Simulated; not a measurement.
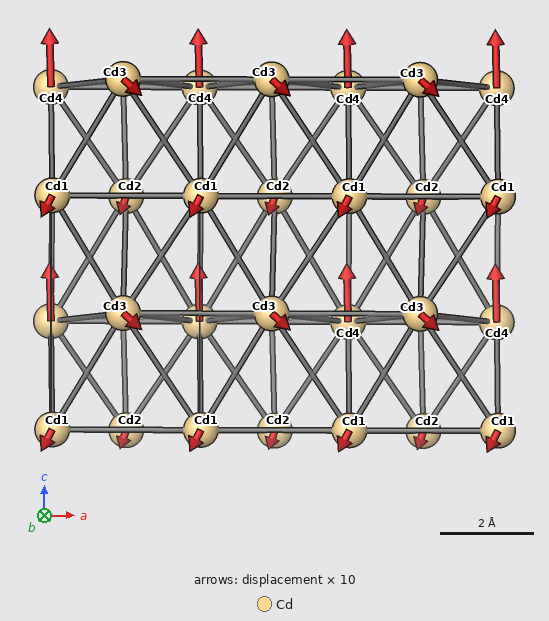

A relaxation of solid Cd (a generated structure, set up in P1) (coarse preliminary run). The starting structure is drawn; red arrows show the displacements (the part carried along by the change of the cell is left out), magnified 10 times.

A ball-and-stick model of the cell of the calculation, repeated 3 × 1 × 2 with one cell outlined, seen along the b axis.

Theory: DFT PBE, scalar-relativistic, plane waves, PAW.

Input
```yaml
crystal:
  lattice:
    - [-2.2536327008, 0.0386851016, -2.3009939687]
    - [-2.2105822466, -4.4892530041, 2.3353137176]
    - [-2.19856759, 4.3998681444, 2.1685586547]
  atoms:
    - { symbol: Cd, position: [0.0085861562, 0.0025294127, 0.0103689994] }
    - { symbol: Cd, position: [0.5062737187, 0.5030655806, 0.0081154708] }
    - { symbol: Cd, position: [0.4850921433, 0.0012205117, 0.5084307845] }
    - { symbol: Cd, position: [4.79819e-05, 0.4931844951, 0.4730847453] }
basis:
  ecutwfc: 420
kpoints:
  mp_grid: { grid: [6, 4, 4] }
hamiltonian:
  xc: pbe
scf:
  occupations: { method: gaussian, width: 0.2 }
  lower_state_search: "off"
output:
  forces: true
  stress: true
  eigenvalues: true
relax:
  adjacent_minimum: "off"
  f_tol: 0.025
  max_steps: 60
  cell: { stress_tol: 0.25 }
```

Launched with:
```bash
dft run input.yaml --threads 1 --pin off --max-ram 2560MiB --backend cpu --events-out ev --progress --plain --runs-dir out
```

Q: Describe the change and its energy.

A: The atom that moves furthest relative to the cell is Cd4 (0.13 Å roughly along [0 1 3]). The volume changes by +2.5 %, with a 3.221 → 3.388 Å (+5.2 %), b 5.522 → 5.402 Å (−2.2 %), c 5.375 → 5.413 Å (+0.7 %), α 109.3° → 111.1°, β 89.6° → 90.0°, γ 91.8° → 90.0°. Some distances before and after: Cd1–Cd4 3.297 → 3.069 Å, Cd2–Cd4 2.988 → 3.197 Å, Cd1–Cd1 3.221 → 3.388 Å, Cd2–Cd4 (another image) 3.301 → 3.200 Å. The space group, which depends on the tolerance, stays P1 (No. 1). Over 3 accepted moves (4 points after the start) the energy falls by 0.108 eV per cell of the calculation. Largest force component: 0.38 eV/Å at the start, 0.012 eV/Å at the end. Pressure: 1.24 GPa at the start and −0.03 GPa at the end. The SCF was repeated once at an unchanged geometry on a basis and grid sized afresh for the cell, which shifted the energy by 0.6 meV per cell of the calculation at most. Cost: 91 s on 1 thread of Arm Neoverse V1 (shared host), peak memory 0.42 GiB.
